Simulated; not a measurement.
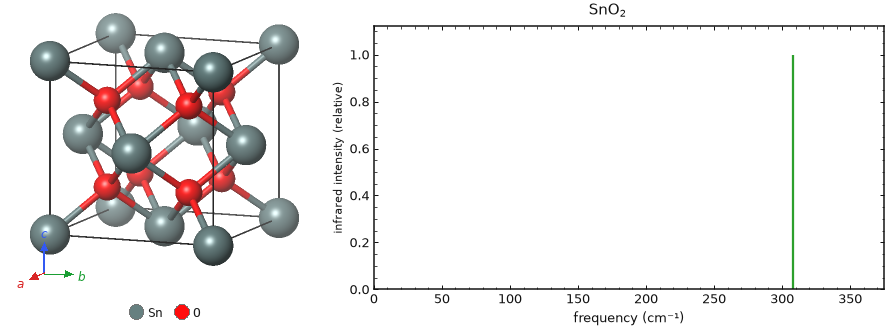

The plot gives the computed infrared spectrum of the zone-centre phonons for SnO₂, space group Fm-3m (No. 225) (cell built by us, not taken from a database). The spectrum is scaled to its strongest line. These are zero-field (TO) frequencies; inactive modes don't show. The conventional cell is drawn beside the plot.

The given structure:
```cif
data_structure
_symmetry_space_group_name_H-M 'P 1'
_symmetry_Int_Tables_number 1
_cell_length_a 3.5952
_cell_length_b 3.5952
_cell_length_c 3.5952
_cell_angle_alpha 60.000
_cell_angle_beta 60.000
_cell_angle_gamma 60.000
_cell_volume 32.86
loop_
_atom_site_label
_atom_site_type_symbol
_atom_site_fract_x
_atom_site_fract_y
_atom_site_fract_z
_atom_site_occupancy
Sn1 Sn 0.00000 0.00000 0.00000 1
O1 O 0.75000 0.75000 0.75000 1
O2 O 0.25000 0.25000 0.25000 1
```

Computed with an electronic-structure code: perturbation theory at the zone centre of a relaxed insulator, optical modes (intensities summed over a level), dielectric tensors and Born charges, a negative frequency is imaginary, spin-unpolarised plane waves. Level: PBEsol.

- periodic directions: 3
- potentials: PAW
- wave cutoff: 420 eV
- k mesh: 6×6×6

Which are the strongest infrared lines?

The strongest infrared line is at 307.8 cm⁻¹, the only infrared-active level.

Note: response not fully shown to be converged on the k mesh.

The PBEsol phonon run behind this needed 19 s (wall time) on 2 threads of AMD EPYC 7R13 (Zen 3), with a peak memory of 0.53 GiB. The command was `dft run input.yaml --threads 2 --pin off --max-ram 29491MiB --backend cpu --events-out ev --progress --plain --runs-dir out`. The host was shared, so the time is rough. The program was a development build.
